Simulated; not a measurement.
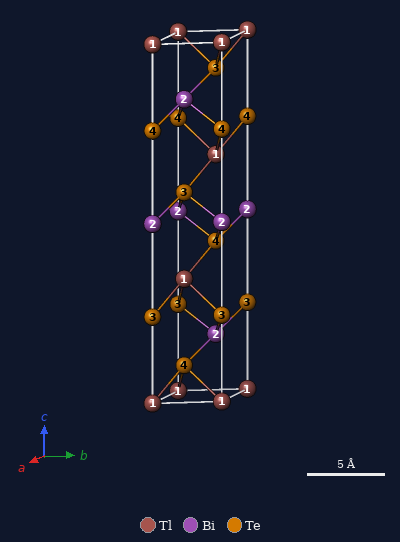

The structure as given in the input (ball-and-stick view of the cell 3 times as large as that of the calculation, set on its symmetry axes, seen slightly off an axis; atoms are numbered from 1 in the order of the input). An atom can appear more than once, as a periodic image.

TlBiTe$_{2}$: GW calculation

- system: TlBiTe$_{2}$ (R-3m, 4 atoms in the cell)
- method: G0W0 on PBE, plane waves, PAW, no spin polarisation

The structure was built on a prototype by a generator; it need not be a known phase. The geometry comes from this level: r2SCAN. Figures and captions count atoms from 1; the log counts them from 0 in places.

### The program's output
```
Engine: dft, aarch64-unknown-linux-gnu
Pseudopotentials: kind: paw
Pseudopotential: Tl, paw, valence charge 13, recommended cutoff 420 eV (normal), Tl.paw
Pseudopotential: Bi, paw, valence charge 15, recommended cutoff 420 eV (normal), Bi.paw
Pseudopotential: Te, paw, valence charge 16, recommended cutoff 420 eV (normal), Te.paw
Functional definition: PBE
  parameter kappa = 0.804
  parameter beta = 0.06672455060314922
  exchange = pbe_x(kappa = kappa, mu = beta*pi^2/3)
  correlation = pbe_c(beta = beta)
Crystal: 4 atoms, lattice volume = 142.638 Å³
Basis set: ecut = 420 eV, 2799 PW (Γ)
Bands: 36, of which v1, the nominal top of the filled ones, is band 30 counted from 1 (29 counted from 0)
Symmetry: 12 space group operations
Space group: R-3m (ITA 166), of the structure as read, at distance tolerance 5.2e-5 Å
k-points: 13 of 64
Non-local potential: Tl, projectors of the file, l = 0: 2, l = 1: 2, l = 2: 2, l = 3: 1
Non-local potential: Bi, projectors of the file, l = 0: 2, l = 1: 2, l = 2: 2, l = 3: 2
Non-local potential: Te, projectors of the file, l = 0: 2, l = 1: 2, l = 2: 2, l = 3: 2
PAW form: soft (Blöchl's): semilocal exchange-correlation on the pseudo side does not see the compensation charge
PAW one-centre angular grid: Tl, 590 points (default); XC on 64 Gauss nodes
PAW one-centre angular grid: Bi, 590 points (default); XC on 64 Gauss nodes
PAW one-centre angular grid: Te, 590 points (default); XC on 64 Gauss nodes
Initial density: superposition of atomic densities (neutral atoms: chi_scale 0, normalization atom), corrected by the library's trained network
Initial wavefunctions: pseudopotential atomic-orbital guess
Functional: x = pbe(κ = 0.804, μ = 0.2195149727645171), c = pbe(β = 0.06672455060314922)
SCF iter   1: F=—  HF=-37801.878839 eV  |F-HF|=—  |Δ(HF+E_count)|=         —  Δρ=9.37e-4  dr2=2.46e-3  ethr=1.77e-3  ⟨swp⟩=5.0  Hψ=1618  notcnv=0  defer=43
preconditioner: auto → Resta (q_TF=auto, 2.362 Å⁻¹)  ε∞=3.9  [insulator: Δε(μ)=0.428 eV  Ē_g=10.033 eV  n_scr=28 (ndim 8)  ℏωp=17.0 eV  f_vac=0.031  ε∞_Penn≈3.9]
SCF iter   2: F=—  HF=-37801.875364 eV  |F-HF|=—  |Δ(HF+E_count)|=   3.47e-3  Δρ=4.64e-4  dr2=3.94e-4  ethr=4.10e-6  ⟨swp⟩=2.8  Hψ=1049  notcnv=0  defer=49
SCF iter   3: F=—  HF=-37801.875455 eV  |F-HF|=—  |Δ(HF+E_count)|=   9.06e-5  Δρ=1.78e-4  dr2=5.32e-5  ethr=6.57e-7  ⟨swp⟩=2.0  Hψ=714  notcnv=0  defer=49
SCF iter   4: F=—  HF=-37801.875504 eV  |F-HF|=—  |Δ(HF+E_count)|=   4.92e-5  Δρ=7.09e-5  dr2=8.60e-6  ethr=8.87e-8  ⟨swp⟩=2.0  Hψ=628  notcnv=0  defer=39
SCF iter   5: F=—  HF=-37801.875512 eV  |F-HF|=—  |Δ(HF+E_count)|=   8.32e-6  Δρ=1.39e-5  dr2=4.38e-7  ethr=1.43e-8  ⟨swp⟩=2.0  Hψ=697  notcnv=0  defer=44
SCF iter   6: F=-37801.875512 eV  HF=-37801.875513 eV  |F-HF|=1.73e-8  |Δ(HF+E_count)|=   4.30e-7  Δρ=5.10e-6  dr2=7.51e-8  ethr=1.67e-10  ⟨swp⟩=10.4  Hψ=2177  notcnv=0
SCF 1 converged in 6 iterations: F = -37801.875512 eV  dr2 = 7.51e-8
  greatest PAW one-centre occupation: 0.998 electrons in one spin orbital (limit 2), on the Te atom at site 3 (counted from 0), in its partial waves of l = 2
NSCF: frozen V_eff on 13 k-points
G₀W₀ screening: q 1/13
G₀W₀ screening: q 2/13 (q-point 5)
G₀W₀ screening: q 3/13 (q-point 2)
G₀W₀ screening: q 4/13
G₀W₀ screening: q 5/13 (q-point 6)
G₀W₀ screening: q 6/13 (q-point 9)
G₀W₀ screening: q 7/13 (q-point 10)
G₀W₀ screening: q 8/13 (q-point 11)
G₀W₀ screening: q 9/13 (q-point 12)
G₀W₀ screening: q 10/13 (q-point 3)
G₀W₀ screening: q 11/13 (q-point 7)
G₀W₀ screening: q 12/13 (q-point 8)
G₀W₀ screening: q 13/13
G₀W₀ self-energy: k 1/7
G₀W₀ self-energy: k 2/7
G₀W₀ self-energy: k 3/7
G₀W₀ self-energy: k 4/7
G₀W₀ self-energy: k 5/7
G₀W₀ self-energy: k 6/7
G₀W₀ self-energy: k 7/7
NSCF: frozen V_eff on 1 k-points
NSCF: frozen V_eff on 1 k-points
NSCF: frozen V_eff on 1 k-points
SCF converged after 6 iterations
Free energy (F): -37801.875512 eV
Harris-Foulkes:  -37801.875513 eV  (|F-HF|=1.73e-8)
Internal energy: -37801.875512 eV  (E = F + TS)
E sigma→0 (E₀):  -37801.875512 eV
Fermi energy:    7.978737 eV
--- Per-component energies (eV) ---
  E_band       = -682.811106
  E_kinetic    = 993.532203
  E_local      = -5342.506457  (includes V_loc(G=0)·N_el)
  E_nonlocal   = 258.640152
  E_hartree    = 2609.444054
  E_xc         = -630.920296
  E_vxc        = -494.578235  (∫ρ·V_xc dr)
  E_paw        = -30150.435863  (= ΣΔE_a)
  E_vpaw       = -1316.788423  (= ΣTr[D̂ρ^β])
  E_aug_tail   = -0.000777  (compensation charges beyond the density's cutoff)
  E_ewald      = -5539.628528
  E_smearing   = -0.000000  (= −TS)
  E_closure    = -0.000000  (closes the sum)
  Σ components = -37801.875512   (vs F -37801.875512, Δ=0.00e0)
--- Band table (eV; the first three rows and the last of 13) ---
  k-point 0: bands = ["-28.2514", "-28.2514", "-28.2511", "-28.2511", "-28.2476", "-28.2476", "-28.2476", "-28.2474", "-28.2471", "-28.2471", "-15.0354", "-15.0354", "-15.0250", "-15.0236", "-15.0236", "-4.6372", "-2.9190", "-2.9190", "-2.8863", "-2.8777", "-2.8777", "-2.6211", "-0.8437", "2.8529", "6.3382", "6.3382", "6.3672", "7.1260", "7.1260", "7.9787", "8.4248", "9.2230", "9.2230", "12.4352", "12.6341", "12.6341"]
  k-point 1: bands = ["-28.2514", "-28.2512", "-28.2512", "-28.2510", "-28.2477", "-28.2474", "-28.2474", "-28.2473", "-28.2471", "-28.2470", "-15.0380", "-15.0313", "-15.0261", "-15.0238", "-15.0224", "-4.1728", "-3.0512", "-2.9027", "-2.8995", "-2.8741", "-2.8705", "-2.2946", "-1.1267", "2.4725", "4.5571", "5.6150", "6.0866", "6.7346", "6.8848", "7.4402", "9.4755", "9.9991", "10.1430", "11.8761", "12.1703", "12.6515"]
  k-point 2: bands = ["-28.2516", "-28.2512", "-28.2511", "-28.2510", "-28.2478", "-28.2473", "-28.2472", "-28.2471", "-28.2468", "-28.2468", "-15.0414", "-15.0283", "-15.0281", "-15.0229", "-15.0194", "-3.2299", "-3.2126", "-2.9094", "-2.8995", "-2.8616", "-2.8570", "-2.2538", "-1.7425", "2.3788", "4.1864", "5.1550", "5.5699", "5.9010", "6.1522", "6.6081", "10.4324", "10.6828", "11.2869", "11.7618", "12.0104", "12.3669"]
  k-point 12: bands = ["-28.2513", "-28.2513", "-28.2512", "-28.2512", "-28.2476", "-28.2476", "-28.2476", "-28.2475", "-28.2472", "-28.2472", "-15.0354", "-15.0354", "-15.0250", "-15.0236", "-15.0236", "-4.5847", "-2.9467", "-2.9190", "-2.9190", "-2.8777", "-2.8777", "-2.8114", "-0.4104", "2.4342", "6.3665", "6.3665", "6.6545", "7.0238", "7.0238", "7.4847", "9.3476", "9.5280", "9.5280", "11.2200", "11.9345", "11.9345"]
--- G₀W₀: contour deformation, 8 samples at zero and on the imaginary axis and 1 off it, 64 q-points, 425 empty bands' worth ---
  eigenvalues of the whole cell's RPA ε∞ on this k-mesh (on a slab, of 1 + 4πα/V) = 24.4004, 24.4004, 29.6979; static W/v taken at q = 0 is 0.040629
  bands read: the sum over 455 bands ends inside a degenerate multiplet in 1 slot, whose members it reads at an even weight; the widest, k=0: bands 455 to 456 (counted from 1) at 1/2 each
  gw.qp_kpoints: band_edges: 7 of 13 stored k-points solved, in 1 pass; an edge of the gap read off the rows below is read off those points alone
    valence top: of the k-points left out ik 1 came nearest to being solved in a further pass, in band 30 (counted from 1, as in the quasiparticle table): it holds the edge there only if its correction is more favourable than any solved in that band by at least 0.509 eV; those differ by 0.077 eV
    conduction bottom: of the k-points left out ik 1 came nearest to being solved in a further pass, in band 31 (counted from 1, as in the quasiparticle table): it holds the edge there only if its correction is more favourable than any solved in that band by at least 1.029 eV; those differ by 0.065 eV
    ik  band        ε_KS         Σx   Σc(E_QP)       V_xc       Z   E_QP_lin       E_QP  E_QP is
     0    29      7.1260   -15.4192     1.3060   -13.6856  0.7289     6.6867     6.6984  root
     0    30      7.9787   -14.9614     0.1612   -14.4423  0.7528     7.6175     7.6209  root
     0    31      8.4248    -9.2386    -2.9612   -12.0789  0.7655     8.3042     8.3039  root
     0    32      9.2230    -9.6062    -3.1263   -12.6429  0.7524     9.1335     9.1333  root
     5    29      7.2791   -14.5734     0.7261   -13.4561  0.7420     6.8819     6.8879  root
     5    30      7.5468   -15.2039     0.7166   -14.0817  0.7438     7.1345     7.1412  root
     5    31      9.3939    -9.2178    -3.1808   -12.3210  0.7614     9.3165     9.3163  root
     5    32      9.4361    -9.0379    -3.2293   -12.1658  0.7621     9.3350     9.3348  root
     6    29      7.0878   -15.3911     1.3220   -13.6391  0.7286     6.6459     6.6578  root
     6    30      7.6807   -14.8951     0.3839   -14.1247  0.7515     7.2892     7.2942  root
     6    31      8.6773    -8.0012    -3.1552   -11.0190  0.7726     8.5403     8.5399  root
     6    32      9.1235    -8.7195    -3.0241   -11.6276  0.7643     9.0077     9.0074  root
     7    29      7.0742   -15.2948     1.3194   -13.5515  0.7275     6.6394     6.6503  root
     7    30      7.6736   -14.4672     0.1327   -14.0057  0.7514     7.3420     7.3448  root
     7    31      8.9110   -10.1065    -2.9356   -12.8999  0.7565     8.7691     8.7688  root
     7    32      9.3673    -9.8195    -3.1881   -12.9185  0.7492     9.2784     9.2782  root
     8    29      7.0811   -15.1798     1.2982   -13.4589  0.7279     6.6480     6.6584  root
     8    30      7.4807   -14.4258     0.4740   -13.5667  0.7464     7.0902     7.0955  root
     8    31      9.2836    -9.9971    -3.1535   -13.0664  0.7573     9.1994     9.1993  root
     8    32      9.7362    -9.7451    -3.2941   -12.9738  0.7485     9.6709     9.6708  root
    10    29      7.2053   -15.4363     1.2720   -13.7419  0.7302     6.7730     6.7830  root
    10    30      7.6678   -15.3000     0.5632   -14.3608  0.7459     7.2871     7.2917  root
    10    31      9.1440    -9.1103    -3.2099   -12.2220  0.7607     9.0460     9.0458  root
    10    32      9.6528    -9.4078    -3.3074   -12.6427  0.7515     9.5804     9.5802  root
    12    29      7.0238   -15.1847     1.3398   -13.4245  0.7261     6.5928     6.6034  root
    12    30      7.4847   -14.9010     0.3916   -14.1750  0.7471     7.1470     7.1503  root
    12    31      9.3476   -10.3604    -3.1885   -13.4215  0.7444     9.2201     9.2203  root
    12    32      9.5280   -10.0736    -3.2703   -13.2565  0.7446     9.4408     9.4405  root
```

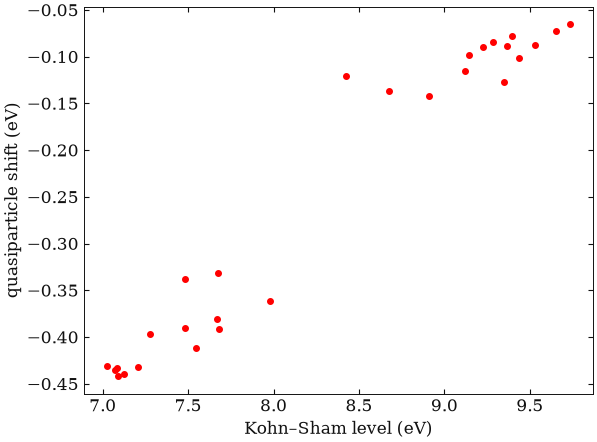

Quasiparticle corrections (linearised) against the Kohn–Sham levels, for the bands and k-points computed. On this mesh the gap goes from 0.45 to 0.68 eV.

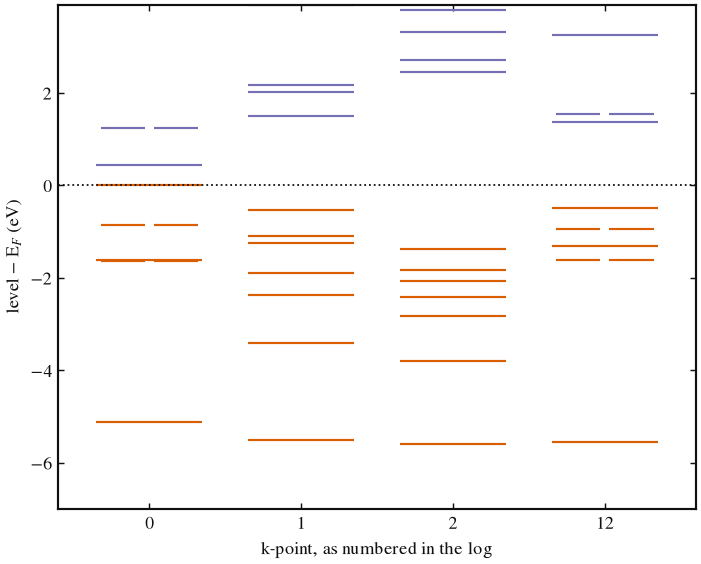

Kohn–Sham levels near the Fermi level (dotted) at the few k-points that the log prints; levels within 0.02 eV of each other stand side by side. Among these points the highest filled and lowest empty levels are 0.45 eV apart, which is the gap on the mesh.

The run was set up as follows.

### The input
```yaml
crystal:
  lattice:
    - [2.2773088072, 1.3148048529, 7.9396391858]
    - [-2.2773088072, 1.3148048529, 7.9396391858]
    - [0.0, -2.6296097058, 7.9396391858]
  atoms:
    - { symbol: Tl, position: [1.0, 0.0, 0.0] }
    - { symbol: Bi, position: [0.5, 0.5, 0.5] }
    - { symbol: Te, position: [0.2408639341, 0.2408639341, 0.2408639341] }
    - { symbol: Te, position: [0.7591360659, 0.7591360659, 0.7591360659] }
kpoints:
  mp_grid: { grid: [4, 4, 4] }
hamiltonian:
  xc: pbe
scf:
  occupations: { method: fixed }
gw:
  n_empty_bands: 425
  ecut_chi: 120
  qp_bands: [v2, c2]
  qp_kpoints: band_edges
  screening: { model: contour_deformation }
```

Command:
```bash
dft run input.yaml --threads 2 --pin off --max-ram 2211MiB --backend cpu --events-out ev --progress --plain --runs-dir out
```

### Results in brief

- outcome: converged
- space group (tolerance 0.01 Å): R-3m (166)
- electrons treated: 60
- free energy: −37801.8755 eV
- Fermi energy: 7.979 eV
- gap on the k-point mesh: 0.45 eV
- quasiparticle gap on the mesh: 0.68 eV
- hardware: 2 threads of Arm Neoverse V2, 24 GiB of memory available, shared host
- wall time: 13 min (CPU time 26 min)
- peak memory: 1.3 GiB

### Notes

The GW levels are not extrapolated in basis or mesh. Spin–orbit coupling is left out, which matters for Bi and Tl.
